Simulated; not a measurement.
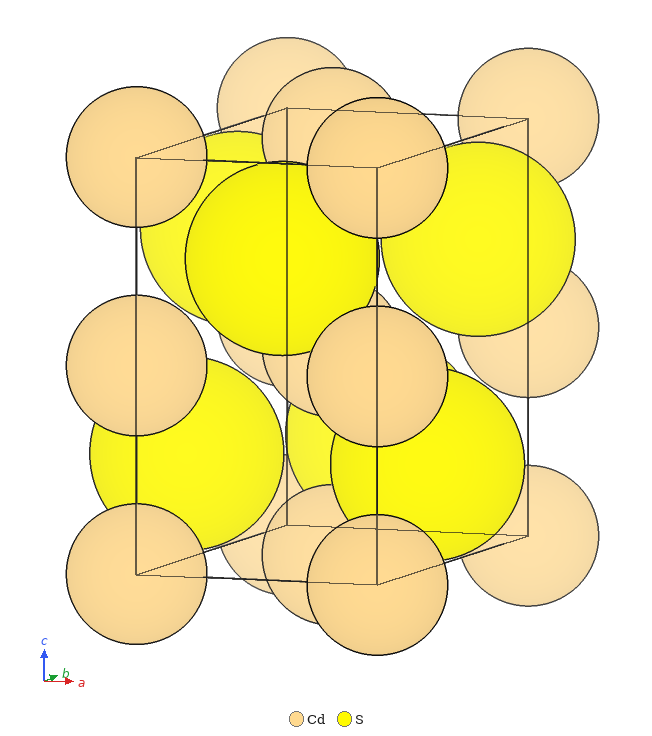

The crystal in a space-filling representation, seen slightly off an axis. The lines enclose the conventional unit cell; boundary atoms appear with their images.

CdS, space group Cmcm (No. 63), a = 3.939 Å, b = 6.653 Å, c = 6.445 Å, α = 90.00°, β = 90.00°, γ = 90.00°. The initial geometry was a structure type filled with these elements by a generator (whether the compound takes this form wasn't checked). The cell was then strained or its atoms displaced on purpose. A calculation with the program used it as input.

This one geometry was computed with an electronic-structure code (DFT, plane waves, PAW) at three levels of theory: r2SCAN, HSE06 and PBE. It was relaxed with r2SCAN and then strained.

Which level gives the highest pressure at this volume, and what does that say about its equilibrium volume?

Answer. Highest: PBE (0.0 GPa), which points to the largest equilibrium volume. Lowest, with the smallest volume: r2SCAN (-1.8 GPa) and HSE06 (-1.8 GPa). Levels within 0.5 GPa of each other can't be told apart.

How does the band gap change with the level of theory?

Answer. PBE: a gap of 0.54 eV, direct; r2SCAN: a gap of 1.13 eV, direct; HSE06: a gap of 1.51 eV, direct.

Collect the results in a table.

Answer.
| level | cutoff (eV) | k-mesh of the run's cell | gap (eV) | pressure (GPa) |
| --- | --- | --- | --- | --- |
| r2SCAN | 500 | 12×12×4 | 1.13 | -1.8 |
| HSE06 | 420 | 6×6×4 | 1.51 | -1.8 |
| PBE | 420 | 12×12×4 | 0.54 | 0.0 |

Gaps are taken on the k-mesh, the band path or extra points of each run.

Wall times with 4 atoms in the input: PBE single point, 2.6 s; r2SCAN single point, 5.4 s; HSE06 single point, 50 s. They ran on 4 threads (processor not recorded). Launch command: `dft run input.yaml --threads 4 --pin off --max-ram 3686MiB --backend cpu --events-out ev --progress --plain --runs-dir out`. This isn't a like-for-like benchmark. The program was a development build.
